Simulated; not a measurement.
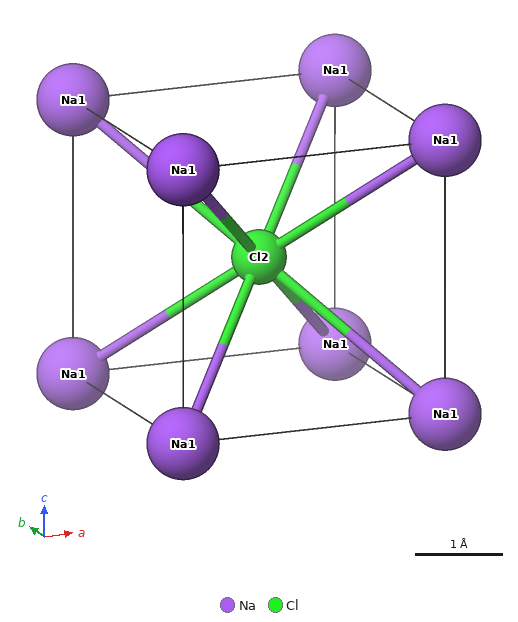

The input geometry of the first run (ball-and-stick view of the cell of the calculation, seen slightly off an axis; atoms are numbered from 1 in the order of the input). Near neighbours in the crystal (not all of them lie inside the picture): Na has 8 Cl at 2.85 Å; Cl has 8 Na at 2.85 Å.

**Two runs on NaCl**

System: NaCl (Pm-3m, 2 atoms in the cell).
Method of the first run: DFT LDA, scalar-relativistic, plane waves, PAW, no spin polarisation.

Text and figures count atoms from 1; the logs count them from 0 in places.

### Input, the first run
```yaml
crystal:
  lattice:
    - [3.295, 0.0, 0.0]
    - [0.0, 3.295, 0.0]
    - [0.0, 0.0, 3.295]
  atoms:
    - { symbol: Na, position: [0.0, 0.0, 0.0] }
    - { symbol: Cl, position: [0.5, 0.5, 0.5] }
basis:
  ecutwfc: 420
kpoints:
  mp_grid: { grid: [8, 8, 8] }
hamiltonian:
  xc: lda
scf:
  occupations: { method: gaussian, width: 0.02 }
output:
  forces: true
  stress: true
  eigenvalues: true
```

Command:
```bash
dft run input.yaml --threads 1 --pin off --max-ram 1228MiB --backend cpu --events-out ev --progress --plain --runs-dir out
```

Hardware: 1 thread of an x86-64 CPU, shared host.

### Output, shortened to warnings, some set-up lines, iterations and results (the first run)
```
Basis set: ecut = 420 eV, 739 PW (Γ)
Symmetry: 48 space group operations
k-points: 35 of 512
Initial density: superposition of atomic densities (neutral atoms: chi_scale 0, normalization atom), corrected by the library's trained network
[...]
SCF iter   1: F=—  HF=-2514.054469 eV  |F-HF|=—  |Δ(HF+E_count)|=         —  Δρ=8.21e-3  dr2=1.62e-2  ethr=1.77e-3  ⟨swp⟩=6.9  Hψ=2488  notcnv=0
SCF iter   2: F=—  HF=-2514.045272 eV  |F-HF|=—  |Δ(HF+E_count)|=   9.20e-3  Δρ=2.89e-3  dr2=2.13e-3  ethr=1.01e-4  ⟨swp⟩=2.6  Hψ=1099  notcnv=0
SCF iter   3: F=—  HF=-2514.044593 eV  |F-HF|=—  |Δ(HF+E_count)|=   6.80e-4  Δρ=8.12e-4  dr2=1.54e-4  ethr=1.33e-5  ⟨swp⟩=2.2  Hψ=668  notcnv=0
SCF iter   4: F=—  HF=-2514.044543 eV  |F-HF|=—  |Δ(HF+E_count)|=   4.98e-5  Δρ=2.27e-4  dr2=2.47e-5  ethr=9.64e-7  ⟨swp⟩=2.0  Hψ=560  notcnv=0
SCF iter   5: F=—  HF=-2514.044531 eV  |F-HF|=—  |Δ(HF+E_count)|=   1.20e-5  Δρ=2.94e-5  dr2=4.05e-7  ethr=1.55e-7  ⟨swp⟩=2.0  Hψ=505  notcnv=0
SCF iter   6: F=—  HF=-2514.044531 eV  |F-HF|=—  |Δ(HF+E_count)|=   6.19e-8  Δρ=1.40e-5  dr2=1.02e-7  ethr=6.25e-10  ⟨swp⟩=5.6  Hψ=1908  notcnv=0
SCF iter   7: F=-2514.044531 eV  HF=-2514.044531 eV  |F-HF|=3.55e-9  |Δ(HF+E_count)|=   3.72e-8  Δρ=2.92e-6  dr2=4.44e-9  ethr=6.25e-10  ⟨swp⟩=4.0  Hψ=1245  notcnv=0
SCF 1 converged in 7 iterations: F = -2514.044531 eV  dr2 = 4.44e-9
SCF converged after 7 iterations
Free energy (F): -2514.044531 eV
Harris-Foulkes:  -2514.044531 eV  (|F-HF|=3.55e-9)
Internal energy: -2514.044531 eV  (E = F + TS)
E sigma→0 (E₀):  -2514.044531 eV
Fermi energy:    6.070654 eV
--- Per-component energies (eV) ---
  E_band       = -205.863533
  E_kinetic    = 284.327095
  E_local      = -1381.290319  (includes V_loc(G=0)·N_el)
  E_nonlocal   = 146.972824
  E_hartree    = 477.833804
  E_xc         = -145.523167
  E_vxc        = -173.004202  (∫ρ·V_xc dr)
  E_paw        = -869.945569  (= ΣΔE_a)
  E_vpaw       = -38.535974  (= ΣTr[D̂ρ^β])
  E_aug_tail   = 0.000089  (compensation charges beyond the density's cutoff)
  E_ewald      = -1026.750670
  E_core_change = 0.331382  (= ΣΔE_core)
  E_smearing   = -0.000000  (= −TS)
  E_closure    = -0.000000  (closes the sum)
  Σ components = -2514.044531   (vs F -2514.044531, Δ=0.00e0)
--- Forces (eV/Å), atoms counted from 1 ---
  atom   1  Na    -0.00000000     0.00000000     0.00000000
  atom   2  Cl     0.00000000    -0.00000000     0.00000000
  max |Σ_I F_I| component: 3.63e-30 eV/Å
--- Stress (GPa, compression-positive) ---
        2.704998       0.000000       0.000000
        0.000000       2.704998       0.000000
        0.000000       0.000000       2.704998
  P = ⅓ Tr σ = 2.7050 GPa (27.050 kbar)
```

For the second run the input was changed thus:
```diff
+  max_iter: 50
+magnetization:
+  spin_polarized: true
+  initial_magnetization: 15
```

What does this change do to the results?

The energy is the same within 0.01 meV per atom. With spin allowed, the absolute moment of the cell comes to 0.00 μB. The SCF takes 14 iterations against 7. The two runs start from different initial densities, which also moves the count.

### Output, shortened to warnings, some set-up lines, iterations and results (the second run)
```
WARN: the starting moments were not kept: the SCF closed with an absolute magnetisation of 9.0e-7 μB, where they sum to 15 μB in size (2 sites). That is at most 0.1 of that sum. Measured as dr2_m measures the in/out step, that magnetisation stands 1.7e-13 eV from none, at or under the dr2_threshold of 1.0e-7 eV: it is no larger than a step whose dr2_m would equal this threshold. The system may …
Basis set: ecut = 420 eV, 739 PW (Γ)
Symmetry: 48 space group operations
k-points: 35 of 512
Initial density: superposition of atomic densities (chi_scale 0.1, normalization cell, long waves kept (reshape's long-wave potential 0.00 eV rms))
[...]
SCF iter   1: F=—  HF=-2323.335019 eV  |F-HF|=—  |Δ(HF+E_count)|=         —  Δρ=5.12e-1 (↑5.12e-1 ↓1.27e-2)  dr2=7.07e1  dr2_m=2.18e1  M=15.000 μB ∫|m|=15.000 μB  β_m=1.00  …
SCF iter   2: F=—  HF=-2486.706678 eV  |F-HF|=—  |Δ(HF+E_count)|=         —  Δρ=4.46e-1 (↑2.66e-1 ↓4.46e-1)  dr2=1.23e1  dr2_m=3.99e1  M=1.042 μB ∫|m|=1.158 μB  β_m=0.30  …
SCF iter   3: F=—  HF=-2501.949801 eV  |F-HF|=—  |Δ(HF+E_count)|=    1.52e1  Δρ=3.12e-1 (↑2.07e-1 ↓3.12e-1)  dr2=3.53e0  dr2_m=2.17e1  M=0.000 μB ∫|m|=0.457 μB  β_m=0.30  …
SCF iter   4: F=—  HF=-2507.442151 eV  |F-HF|=—  |Δ(HF+E_count)|=    5.49e0  Δρ=1.87e-1 (↑1.77e-1 ↓1.87e-1)  dr2=1.10e-1  dr2_m=1.09e1  M=0.000 μB ∫|m|=0.348 μB  β_m=0.30  …
SCF iter   5: F=—  HF=-2510.809494 eV  |F-HF|=—  |Δ(HF+E_count)|=    3.37e0  Δρ=1.31e-1 (↑1.31e-1 ↓1.30e-1)  dr2=2.00e-2  dr2_m=5.54e0  M=0.000 μB ∫|m|=0.258 μB  β_m=0.30  …
[... 5 lines ...]
SCF iter  11: F=—  HF=-2514.044531 eV  |F-HF|=—  |Δ(HF+E_count)|=   5.98e-6  Δρ=3.42e-5 (↑1.07e-5 ↓3.42e-5)  dr2=4.19e-7  dr2_m=1.20e-7  M=0.000 μB ∫|m|=0.000 μB  β_m=0.67  …
SCF iter  12: F=—  HF=-2514.044531 eV  |F-HF|=—  |Δ(HF+E_count)|=   9.93e-8  Δρ=1.25e-5 (↑1.25e-5 ↓9.34e-6)  dr2=5.25e-9  dr2_m=3.86e-8  M=0.000 μB ∫|m|=0.000 μB  β_m=0.82  …
SCF iter  13: F=—  HF=-2514.044531 eV  |F-HF|=—  |Δ(HF+E_count)|=   3.14e-8  Δρ=1.77e-6 (↑1.77e-6 ↓1.31e-6)  dr2=1.03e-10  dr2_m=7.70e-10  M=0.000 μB ∫|m|=0.000 μB  β_m=0.90  …
SCF iter  14: F=-2514.044531 eV  HF=-2514.044531 eV  |F-HF|=1.82e-12  |Δ(HF+E_count)|=  6.74e-10  Δρ=1.22e-7 (↑1.22e-7 ↓9.23e-8)  dr2=4.59e-13  dr2_m=3.74e-12  M=0.000 μB …
SCF 1 converged in 14 iterations: F = -2514.044531 eV  dr2 = 4.59e-13
WARN: the starting moments were not kept: the SCF closed with an absolute magnetisation of 9.0e-7 μB, where they sum to 15 μB in size (2 sites). That is at most 0.1 of that sum. Measured as dr2_m measures the in/out step, that magnetisation stands 1.7e-13 eV from none, at or under the dr2_threshold …
SCF converged after 14 iterations
Magnetization: 0.0000 μB (8.0000 up, 8.0000 down)
Absolute magnetization: 0.0000 μB (∫|ρ↑−ρ↓|, with the PAW one-centre terms)
Spin contamination: 0.0000 ħ² per cell (⟨S²⟩ above its minimum at these occupations)
Per-site moments (μB) at R_I (Å): [(-7.535941925911464e-8, 1.1770909035062618), (3.933350828012706e-7, 1.1770909035062618)]
Free energy (F): -2514.044531 eV
Harris-Foulkes:  -2514.044531 eV  (|F-HF|=1.82e-12)
Internal energy: -2514.044531 eV  (E = F + TS)
E sigma→0 (E₀):  -2514.044531 eV
Fermi energy:    6.070704 eV
--- Per-component energies (eV) ---
  E_band       = -205.863115
  E_kinetic    = 284.326507
  E_local      = -1381.289421  (includes V_loc(G=0)·N_el)
  E_nonlocal   = 146.972663
  E_hartree    = 477.833440
  E_xc         = -145.522984
  E_vxc        = -173.003973  (∫ρ·V_xc dr)
  E_paw        = -869.945537  (= ΣΔE_a)
  E_vpaw       = -38.535855  (= ΣTr[D̂ρ^β])
[...]
```

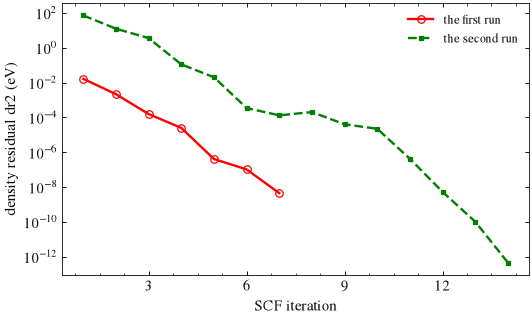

Convergence of the two runs: density residual dr2 against the SCF iteration. The first run takes 7 iterations in all, and the second run takes 14.

### The two runs side by side

```tsv
quantity	the first run	the second run
outcome	converged	converged
free energy per atom (eV)	−1257.0223	−1257.0223
gap on the mesh (eV)	4.28	4.28
pressure (GPa)	2.70	2.71
largest force (eV/Å)	0.000	0.000
SCF iterations	7	14
irreducible k-points	35	35
plane waves at Γ	739	739
net moment of the cell (μB)	–	0.00
absolute moment of the cell (μB)	–	0.00
wall time (shared host)	0.59 s	1.9 s
```

For the second run: A setting was made wrong on purpose: a spin that needn't suit the system (`magnetization`). It hardly changed the energy here: the run converged to that of the sound run within 1 meV per atom. Warnings: starting moments were lost or changed.
